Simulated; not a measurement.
Geometry relaxation of PtS$_{2}$

PtS$_{2}$ (3 atoms in the cell), computed with DFT PBE+D3(BJ), scalar-relativistic, plane waves, PAW, no spin polarisation.

The structure was made by a generator, so it may or may not be a known phase.

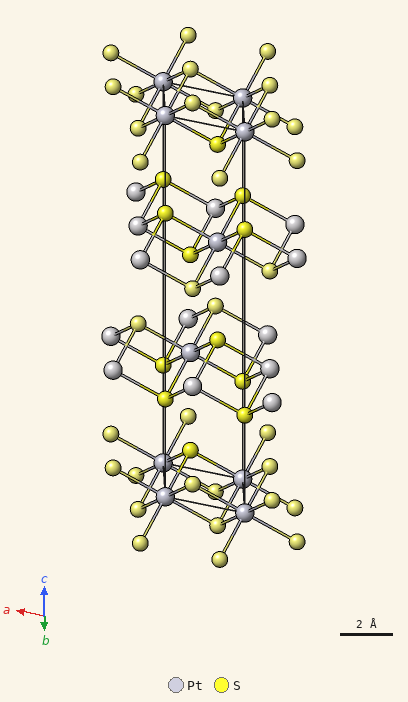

**Figure 1.** The structure as given in the input (ball-and-stick view of the cell 3 times as large as that of the calculation, set on its symmetry axes, seen at an oblique angle; neighbours outside the cell are drawn fainter). Near neighbours in the crystal (not all of them lie inside the picture): Pt has 6 S at 2.39 Å; S has 3 Pt at 2.39 Å.

**Input**
```yaml
crystal:
  lattice:
    - [1.7714538046, 1.022749331, 5.3609868421]
    - [-1.7714538046, 1.022749331, 5.3609868421]
    - [0.0, -2.0454986619, 5.3609868421]
  atoms:
    - { symbol: Pt, position: [0.0, 0.0, 0.0] }
    - { symbol: S, position: [0.7435715899, 0.7435715899, 0.7435715899] }
    - { symbol: S, position: [0.2564284101, 0.2564284101, 0.2564284101] }
basis:
  ecutwfc: 420
kpoints:
  mp_grid: { grid: [9, 9, 9] }
hamiltonian:
  xc: pbe
  dispersion: d3bj
scf:
  occupations: { method: gaussian, width: 0.02 }
output:
  forces: true
  stress: true
  eigenvalues: true
  write_density: true
  write_potential: true
  elf: true
  volumetric_format: npy
relax:
  adjacent_minimum: "off"
  f_tol: 0.01
  max_steps: 80
  cell: { stress_tol: 0.05 }
```

Machine: 1 thread of Intel Xeon (Emerald Rapids), 16 GiB of memory available, shared host.

Launched with:
```bash
dft run input.yaml --threads 1 --pin off --max-ram 2048MiB --backend cpu --events-out ev --progress --plain --runs-dir out
```

**What the program printed**
```
basis.fft_grid_basis auto: the FFT boxes are laid along the combinations [[1, -1, 0], [0, 1, 0], [0, -1, 1]] of the cell's own vectors, 3.543, 5.738 and 3.543 Å long. The dense box has 24×40×24 points. Along the cell's own vectors, as sized, it would have 40×40×40, 2.78 times as many. Of the 12 symmetry operations that the crystal satisfies within crystal.symmetry.tolerance (time reversal apart; of a slab, those that keep its plane) the dense box along the cell's own vectors carries 12, and the one as laid loses 8 of those. basis.fft_grid_basis: typed keeps the cell's own vectors: state it where this run's energies or levels are differenced outside the engine with another run's, or held beside a run that keeps those vectors. Those combinations have planes normal to reciprocal vector 3, as the cell's own vectors have. Each planar average written beside output.write_density, output.write_potential has a row for each plane of the box: 24. The volumetric files lie along those combinations, not along the cell's own vectors: a cube or XSF file states them, and fields.json those of NumPy files.
Engine: dft, x86_64-unknown-linux-gnu
Pseudopotentials: kind: paw
Pseudopotential: Pt, paw, valence charge 18, recommended cutoff 420 eV (normal), Pt.paw
Pseudopotential: S, paw, valence charge 6, recommended cutoff 420 eV (normal), S.paw
Functional definition: PBE
  parameter kappa = 0.804
  parameter beta = 0.06672455060314922
  exchange = pbe_x(kappa = kappa, mu = beta*pi^2/3)
  correlation = pbe_c(beta = beta)
Crystal: 3 atoms, lattice volume = 58.277 Å³
Basis set: ecut = 420 eV, 1157 PW (Γ), FFT grids on a1−a2, a2, −a2+a3, exchange–correlation on 48×80×48 points (8 copies of the dense FFT grid, shifted against one another)
Bands: 19, of which v1, the nominal top of the filled ones, is band 15 counted from 1 (14 counted from 0)
Symmetry: 12 space group operations
Space group: R-3m (ITA 166), of the structure as read, at distance tolerance 3.9e-5 Å
k-points: 85 of 729
Non-local potential: Pt, projectors of the file, l = 0: 3, l = 1: 2, l = 2: 2, l = 3: 1
Non-local potential: S, projectors of the file, l = 0: 2, l = 1: 2, l = 2: 2
PAW form: soft (Blöchl's): semilocal exchange-correlation on the pseudo side does not see the compensation charge
PAW one-centre angular grid: Pt, 590 points (default); XC on 64 Gauss nodes
PAW one-centre angular grid: S, 110 points (default); XC on 64 Gauss nodes
Initial density: superposition of atomic densities (neutral atoms: chi_scale 0, normalization atom), corrected by the library's trained network
Initial wavefunctions: pseudopotential atomic-orbital guess
Functional: x = pbe(κ = 0.804, μ = 0.2195149727645171), c = pbe(β = 0.06672455060314922)
SCF iter   1: F=—  HF=-14329.370034 eV  |F-HF|=—  |Δ(HF+E_count)|=         —  Δρ=2.80e-3  dr2=3.94e-3  ethr=1.77e-3  ⟨swp⟩=6.0  Hψ=8583  notcnv=0
preconditioner: auto → none  [insulator: Δε(μ)=0.913 eV  Ē_g=9.569 eV  σ=0.020 eV  W_gap=1.00  n_scr=16 (ndim 8)  ℏωp=22.8 eV  f_vac=0.043  D(μ)=0.00/eV (n_scr^D=0)  ε∞_Penn≈6.7]
SCF iter   2: F=—  HF=-14329.370469 eV  |F-HF|=—  |Δ(HF+E_count)|=   4.35e-4  Δρ=1.69e-3  dr2=1.46e-3  ethr=1.31e-5  ⟨swp⟩=2.0  Hψ=3549  notcnv=0
SCF iter   3: F=—  HF=-14329.370644 eV  |F-HF|=—  |Δ(HF+E_count)|=   1.75e-4  Δρ=1.10e-3  dr2=9.98e-4  ethr=4.87e-6  ⟨swp⟩=2.1  Hψ=2644  notcnv=0
SCF iter   4: F=—  HF=-14329.370585 eV  |F-HF|=—  |Δ(HF+E_count)|=   5.88e-5  Δρ=4.39e-4  dr2=3.59e-5  ethr=3.33e-6  ⟨swp⟩=2.2  Hψ=2038  notcnv=0
SCF iter   5: F=—  HF=-14329.370645 eV  |F-HF|=—  |Δ(HF+E_count)|=   5.94e-5  Δρ=1.01e-4  dr2=1.69e-6  ethr=1.20e-7  ⟨swp⟩=2.0  Hψ=2440  notcnv=0
SCF iter   6: F=-14329.370650 eV  HF=-14329.370650 eV  |F-HF|=9.46e-8  |Δ(HF+E_count)|=   5.24e-6  Δρ=1.26e-5  dr2=6.19e-8  ethr=3.33e-10  ⟨swp⟩=7.7  Hψ=11922  notcnv=0
SCF 1 converged in 6 iterations: F = -14329.370650 eV  dr2 = 6.19e-8
  greatest PAW one-centre occupation: 1.000 electrons in one spin orbital (limit 2), on the Pt atom at site 0 (counted from 0), in its partial waves of l = 0
relax step   1: F+E_penalty+E_count = -14329.37064994 eV  Δ(F+E_penalty+E_count) = +0.000e0 eV  max|allowed force component| = 1.001e-3 eV/Å  Δτ_max = 0.0000 Å  P = -0.098 GPa  Ω = 58.277 Å³  (6 SCF iters, dr2 threshold 1.00e-7 eV, accepted)
Crystal: 3 atoms, lattice volume = 57.979 Å³
Basis set: ecut = 420 eV, 1121 PW (Γ), FFT grids on a1−a2, a2, −a2+a3, exchange–correlation on 48×80×48 points (8 copies of the dense FFT grid, shifted against one another)
Initial density: handed on by an earlier stage of this run
Initial wavefunctions: those handed on with the density
iter 1 solved again at ethr=5.02e-7 eV; its pass at ethr=3.10e-3 eV (dr2=1.51e-4 eV) is discarded
SCF iter   1: F=—  HF=-14329.370863 eV  |F-HF|=—  |Δ(HF+E_count)|=         —  Δρ=5.77e-4  dr2=1.01e-4  ethr=5.02e-7  ⟨swp⟩=3.1  Hψ=9892  notcnv=0
preconditioner: auto → none  [insulator: Δε(μ)=0.874 eV  Ē_g=9.565 eV  σ=0.020 eV  W_gap=1.00  n_scr=16 (ndim 8)  ℏωp=22.9 eV  f_vac=0.044  D(μ)=0.00/eV (n_scr^D=0)  ε∞_Penn≈6.7]
SCF iter   2: F=—  HF=-14329.370870 eV  |F-HF|=—  |Δ(HF+E_count)|=   7.09e-6  Δρ=3.55e-4  dr2=7.71e-5  ethr=3.35e-7  ⟨swp⟩=2.0  Hψ=2338  notcnv=0
SCF iter   3: F=—  HF=-14329.370842 eV  |F-HF|=—  |Δ(HF+E_count)|=   2.83e-5  Δρ=2.34e-4  dr2=3.07e-5  ethr=2.57e-7  ⟨swp⟩=2.1  Hψ=2356  notcnv=0
SCF iter   4: F=—  HF=-14329.370840 eV  |F-HF|=—  |Δ(HF+E_count)|=   2.37e-6  Δρ=1.06e-4  dr2=5.35e-6  ethr=1.02e-7  ⟨swp⟩=1.0  Hψ=1615  notcnv=0
SCF iter   5: F=—  HF=-14329.370839 eV  |F-HF|=—  |Δ(HF+E_count)|=   3.46e-7  Δρ=2.53e-5  dr2=2.75e-7  ethr=1.78e-8  ⟨swp⟩=1.9  Hψ=2220  notcnv=0
SCF iter   6: F=-14329.370839 eV  HF=-14329.370839 eV  |F-HF|=3.51e-10  |Δ(HF+E_count)|=   1.68e-8  Δρ=3.14e-6  dr2=4.06e-9  ethr=3.32e-10  ⟨swp⟩=8.2  Hψ=9870  notcnv=0
SCF 2 converged in 6 iterations: F = -14329.370839 eV  dr2 = 4.06e-9
relax step   2: F+E_penalty+E_count = -14329.37083939 eV  Δ(F+E_penalty+E_count) = -1.895e-4 eV  max|allowed force component| = 1.127e-2 eV/Å  Δτ_max = 0.0061 Å  P = +0.010 GPa  Ω = 57.979 Å³  energy of the carried Pulay correction = +5.267e-5 eV  (6 SCF iters, dr2 threshold 9.95e-8 eV, accepted)
Crystal: 3 atoms, lattice volume = 58.028 Å³
Basis set: ecut = 420 eV, 1145 PW (Γ), FFT grids on a1−a2, a2, −a2+a3, exchange–correlation on 48×80×48 points (8 copies of the dense FFT grid, shifted against one another)
iter 1 solved again at ethr=2.04e-8 eV; its pass at ethr=3.10e-3 eV (dr2=6.13e-6 eV) is discarded
SCF iter   1: F=—  HF=-14329.370873 eV  |F-HF|=—  |Δ(HF+E_count)|=         —  Δρ=1.59e-4  dr2=6.49e-6  ethr=2.04e-8  ⟨swp⟩=2.6  Hψ=9259  notcnv=0
preconditioner: auto → none  [insulator: Δε(μ)=0.878 eV  Ē_g=9.566 eV  σ=0.020 eV  W_gap=1.00  n_scr=16 (ndim 8)  ℏωp=22.9 eV  f_vac=0.045  D(μ)=0.00/eV (n_scr^D=0)  ε∞_Penn≈6.7]
SCF iter   2: F=—  HF=-14329.370855 eV  |F-HF|=—  |Δ(HF+E_count)|=   1.78e-5  Δρ=7.12e-5  dr2=1.02e-6  ethr=2.04e-8  ⟨swp⟩=2.0  Hψ=2369  notcnv=0
SCF iter   3: F=—  HF=-14329.370855 eV  |F-HF|=—  |Δ(HF+E_count)|=   1.22e-8  Δρ=2.27e-5  dr2=3.00e-7  ethr=3.39e-9  ⟨swp⟩=2.1  Hψ=2291  notcnv=0
SCF iter   4: F=—  HF=-14329.370855 eV  |F-HF|=—  |Δ(HF+E_count)|=   3.28e-9  Δρ=1.65e-5  dr2=2.62e-7  ethr=1.00e-9  ⟨swp⟩=2.0  Hψ=2303  notcnv=0
SCF iter   5: F=-14329.370855 eV  HF=-14329.370855 eV  |F-HF|=1.47e-10  |Δ(HF+E_count)|=   4.67e-8  Δρ=3.57e-6  dr2=3.22e-9  ethr=2.64e-11  ⟨swp⟩=6.7  Hψ=10285  notcnv=0
SCF 3 converged in 5 iterations: F = -14329.370855 eV  dr2 = 3.22e-9
relax step   3: F+E_penalty+E_count = -14329.37085543 eV  Δ(F+E_penalty+E_count) = -1.604e-5 eV  max|allowed force component| = 8.909e-4 eV/Å  Δτ_max = 0.0017 Å  P = +0.004 GPa  Ω = 58.028 Å³  energy of the carried Pulay correction = +4.363e-5 eV  (5 SCF iters, dr2 threshold 7.93e-9 eV, accepted)
Initial wavefunctions: pseudopotential atomic-orbital guess (no wavefunctions were taken with the density)
iter 1 solved again at ethr=1.38e-7 eV; its pass at ethr=3.10e-3 eV (dr2=4.13e-5 eV) is discarded
SCF iter   1: F=—  HF=-14329.370830 eV  |F-HF|=—  |Δ(HF+E_count)|=         —  Δρ=1.10e-5  dr2=1.47e-8  ethr=1.38e-7  ⟨swp⟩=3.4  Hψ=12990  notcnv=0
eigensolver tolerance schedule: the retry pair's looser diagonalisation over-reported the residual by 2810.42 of it (diagonalisation noise at 0.14 of the residual, at the tolerance the schedule requests for it); recorded, not acted on — ethr = c·dr2/N_el stays at c = 1.0e-1
SCF iter   2: F=—  HF=-14329.370812 eV  |F-HF|=—  |Δ(HF+E_count)|=   1.74e-5  Δρ=4.95e-6  dr2=3.60e-9  ethr=4.89e-11  ⟨swp⟩=2.5  Hψ=3046  notcnv=0
SCF iter   3: F=—  HF=-14329.370812 eV  |F-HF|=—  |Δ(HF+E_count)|=   2.86e-9  Δρ=2.86e-6  dr2=7.72e-9  ethr=1.20e-11  ⟨swp⟩=2.0  Hψ=2381  notcnv=0
SCF iter   4: F=—  HF=-14329.370812 eV  |F-HF|=—  |Δ(HF+E_count)|=   1.17e-9  Δρ=7.81e-7  dr2=9.80e-11  ethr=1.20e-11  ⟨swp⟩=2.1  Hψ=2363  notcnv=0
SCF iter   5: F=-14329.370812 eV  HF=-14329.370812 eV  |F-HF|=7.28e-12  |Δ(HF+E_count)|=  9.28e-11  Δρ=1.96e-7  dr2=6.55e-12  ethr=1.00e-12  ⟨swp⟩=6.0  Hψ=7440  notcnv=0
SCF 4 converged in 5 iterations: F = -14329.370812 eV  dr2 = 6.55e-12
relax step   4: F+E_penalty+E_count = -14329.37081223 eV  Δ(F+E_penalty+E_count) = +4.320e-5 eV  max|allowed force component| = 8.718e-4 eV/Å  Δτ_max = 0.0000 Å  P = +0.004 GPa  Ω = 58.028 Å³  stress off target by 5.58e-3 GPa  SCF on the basis re-selected at this cell (its energy is not comparable with the rows above)  (5 SCF iters)
```

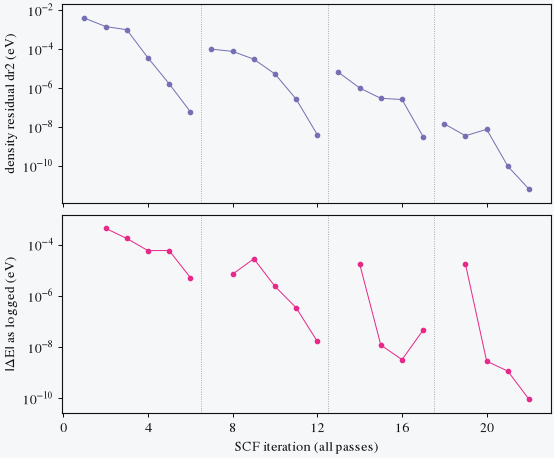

**Figure 2.** Convergence of the self-consistent field: density residual dr2 and size of the energy change against the SCF iteration. The dotted lines part the SCF passes of the relaxation: geometry steps, rejected trials and re-solves on a re-selected basis. The passes take 6, 6, 5 and 5 iterations.

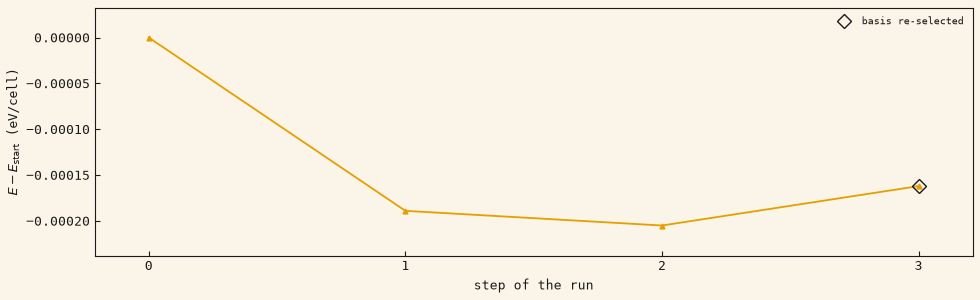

**Figure 3.** Progress of the relaxation, step by step (the first geometry is step 0 here and step 1 in the log). The energy falls by 0.2 meV per cell of the calculation in 2 geometry steps. Largest force component: 0.001 eV/Å at the start, 0.00087 eV/Å at the end. Pressure: −0.10 GPa at the start and 0.00 GPa at the end. The largest moves relative to the cell, 0.004 Å, are those of S2 and S3. Pt stays in place. The volume changes by −0.4 %, with a = b 3.543 → 3.544 Å (0.0 %), c 16.083 → 16.009 Å (−0.5 %). The space group stays R-3m (No. 166). A last SCF at the same geometry on a re-selected plane-wave basis shifts the energy by +0.0 meV per cell of the calculation. (Atoms are counted from 1 in the order of the input.)

```
basis re-selected at this cell: Δ(F+E_penalty+E_count) = +4.320e-5 eV, ΔP = +0.000 GPa vs the last step (what re-selecting the basis moved, of the pressure what is left beyond the Pulay correction that the steps carried, after the strain that the cell walked since its last selection, with what the two solves' SCF thresholds leave and, on support functions, any second-order correction that the steps lacked; it is no measure of the basis error at this ecutwfc). This SCF's stress stands 5.58e-3 GPa from its target on what of the cell is left free (relax.cell.stress_tol is 5.00e-2 GPa) and its largest allowed force component is 8.72e-4 eV/Å (relax.f_tol is 1.00e-2 eV/Å): within both
SCF converged after 5 iterations
Free energy (F): -14329.370812 eV
Harris-Foulkes:  -14329.370812 eV  (|F-HF|=7.28e-12)
Internal energy: -14329.370812 eV  (E = F + TS)
E sigma→0 (E₀):  -14329.370812 eV
Fermi energy:    10.206962 eV
--- Per-component energies (eV) ---
  E_band       = -341.861250
  E_kinetic    = 850.520411
  E_local      = -3278.774542  (includes V_loc(G=0)·N_el)
  E_nonlocal   = 255.267988
  E_hartree    = 1303.336202
  E_xc         = -456.070410
  E_vxc        = -477.846754  (∫ρ·V_xc dr)
  E_paw        = -10653.898963  (= ΣΔE_a)
  E_vpaw       = -297.701000  (= ΣTr[D̂ρ^β])
  E_aug_tail   = 0.000196  (compensation charges beyond the density's cutoff)
  E_ewald      = -2348.558738
  E_disp       = -1.192957  (pairwise vdW)
  E_smearing   = -0.000000  (= −TS)
  E_closure    = 0.000000  (closes the sum)
  Σ components = -14329.370812   (vs F -14329.370812, Δ=0.00e0)
--- Forces (eV/Å), atoms counted from 1 ---
  atom   1  Pt     0.00000000     0.00000000    -0.00000000
  atom   2  S      0.00000000     0.00000000     0.00087177
  atom   3  S      0.00000000    -0.00000000    -0.00087177
  max |Σ_I F_I| component: 9.25e-18 eV/Å
--- Stress (GPa, compression-positive) ---
        0.003114      -0.000000       0.000000
       -0.000000       0.003114       0.000000
        0.000000       0.000000       0.005583
  P = ⅓ Tr σ = 0.0039 GPa (0.039 kbar)
--- Band table (eV; the first three rows and the last of 85) ---
  k-point 0: bands = ["-89.3194", "-43.5447", "-43.5447", "-43.4531", "-5.0305", "-2.3984", "3.3325", "3.5992", "3.5992", "6.3049", "6.3049", "8.1730", "9.0236", "9.0236", "9.7489", "12.3300", "12.3300", "14.9202", "15.3550"]
  k-point 1: bands = ["-89.3194", "-43.5473", "-43.5453", "-43.4527", "-4.8716", "-2.4640", "3.4823", "3.6936", "3.6964", "6.0694", "6.1854", "7.8234", "8.9469", "9.0970", "9.7682", "11.6739", "12.1145", "15.5936", "15.9733"]
  k-point 2: bands = ["-89.3192", "-43.5538", "-43.5470", "-43.4519", "-4.4311", "-2.6199", "3.6695", "3.9156", "4.1935", "5.3051", "6.0272", "7.2929", "8.6701", "9.0208", "9.3443", "11.2175", "11.8218", "15.6722", "16.9917"]
  k-point 84: bands = ["-89.3194", "-43.5472", "-43.5453", "-43.4527", "-4.6285", "-2.9533", "3.5622", "3.7243", "4.5752", "6.0528", "6.1802", "7.7245", "7.8913", "8.8768", "9.5344", "11.8798", "12.3730", "16.1593", "16.9430"]
--- Relaxed structure (3 steps of the walk, 3 accepted, 1 SCFs on fresh bases) ---
  F+E_penalty+E_count = -14329.37081223 eV   max|allowed force component| = 8.718e-4 eV/Å   (the final SCF, on the basis selected at the relaxed cell)
  cell:  # Å, volume = 58.0280 Å³
    - [1.7717696714105349, 1.0229316967474766, 5.33620471622389]
    - [-1.7717696714105349, 1.0229316967474766, 5.33620471622389]
    - [-9.727943637158321e-34, -2.0458633934451846, 5.336204716233431]
  atoms:
    - { symbol: Pt, position: [-4.4942064437440095e-21, -4.4942064437439975e-21, -4.494206443853859e-21] }
    - { symbol: S, position: [0.7438478406735594, 0.7438478406735594, 0.7438478406735592] }
    - { symbol: S, position: [0.2561521593264409, 0.2561521593264409, 0.2561521593264409] }
```

**Trajectory as extended XYZ (Å, eV, eV/Å), 4 frames, from step=1 to step=4**
```
3
Lattice="1.7715 1.0227 5.3610 -1.7715 1.0227 5.3610 0.0000 -2.0455 5.3610" Properties=species:S:1:pos:R:3:forces:R:3 step=1 energy=-14329.37065 pressure_GPa=-0.10
Pt    0.0000    0.0000    0.0000    0.0000   0.0000   0.0000
S     0.0000    0.0000   11.9588    0.0000   0.0000  -0.0010
S     0.0000    0.0000    4.1241    0.0000   0.0000   0.0010
3
Lattice="1.7710 1.0225 5.3365 -1.7710 1.0225 5.3365 0.0000 -2.0449 5.3365" Properties=species:S:1:pos:R:3:forces:R:3 step=2 energy=-14329.37084 pressure_GPa=0.01
Pt    0.0000    0.0000    0.0000    0.0000   0.0000   0.0000
S     0.0000    0.0000   11.9104    0.0000   0.0000  -0.0113
S     0.0000    0.0000    4.0992    0.0000   0.0000   0.0113
3
Lattice="1.7718 1.0229 5.3362 -1.7718 1.0229 5.3362 0.0000 -2.0459 5.3362" Properties=species:S:1:pos:R:3:forces:R:3 step=3 energy=-14329.37085 pressure_GPa=0.00
Pt    0.0000    0.0000    0.0000    0.0000   0.0000   0.0000
S     0.0000    0.0000   11.9080    0.0000   0.0000   0.0009
S     0.0000    0.0000    4.1006    0.0000   0.0000  -0.0009
3
Lattice="1.7718 1.0229 5.3362 -1.7718 1.0229 5.3362 0.0000 -2.0459 5.3362" Properties=species:S:1:pos:R:3:forces:R:3 step=4 energy=-14329.37081 pressure_GPa=0.00
Pt    0.0000    0.0000    0.0000    0.0000   0.0000   0.0000
S     0.0000    0.0000   11.9080    0.0000   0.0000   0.0009
S     0.0000    0.0000    4.1006    0.0000   0.0000  -0.0009
```

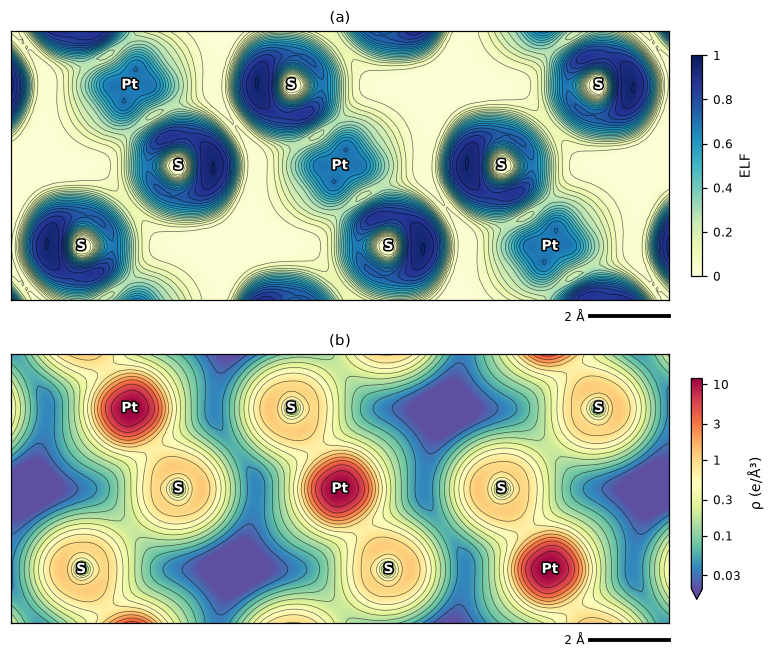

**Figure 4.** (a) electron localisation function; (b) valence pseudo-density on the (110) plane of the conventional cell. The section cuts through Pt and S sites. Pt–S (2.39 Å): ρ at the midpoint is about 0.67 e/Å³; the ELF is about 0.45 at the midpoint. Away from the nuclei the density in this plane falls to 0.01 e/Å³ at its lowest. The strong features right at Pt lie inside the PAW spheres (semicore, d or f shells) and say nothing about bonding. In a PAW calculation such maps are meaningful between the atoms, not at the nuclei.

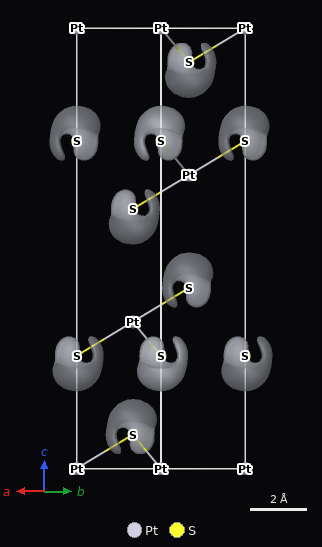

**Figure 5.** Isosurface of the ELF at 0.8 (grey), seen along [110]. Only the valence region is drawn (cores and ρ < 0.01 e/Å³ removed). Sticks mark near contacts. The outline is the cell set on symmetry axes. Values along some short contacts: Pt–S (2.39 Å): the ELF is about 0.45 at the midpoint.

**Results in brief**

| quantity | value |
| --- | --- |
| outcome | converged |
| space group (tolerance 0.01 Å) | R-3m (166) |
| electrons treated | 30 |
| free energy | −14329.3708 eV |
| Fermi energy | 10.207 eV |
| gap on the k-point mesh | 0.88 eV |
| pressure | 0.00 GPa |
| final volume | 58.03 Å³ |
| largest force (length of the vector) at the end | 0.001 eV/Å |
| final cell | a = 5.715 Å, b = 5.715 Å, c = 5.715 Å, α = 36.12°, β = 36.12°, γ = 36.12° |
| wall time | 20 s |
| peak memory | 0.46 GiB |

**Remarks**

Spin–orbit coupling is left out, which matters for Pt.
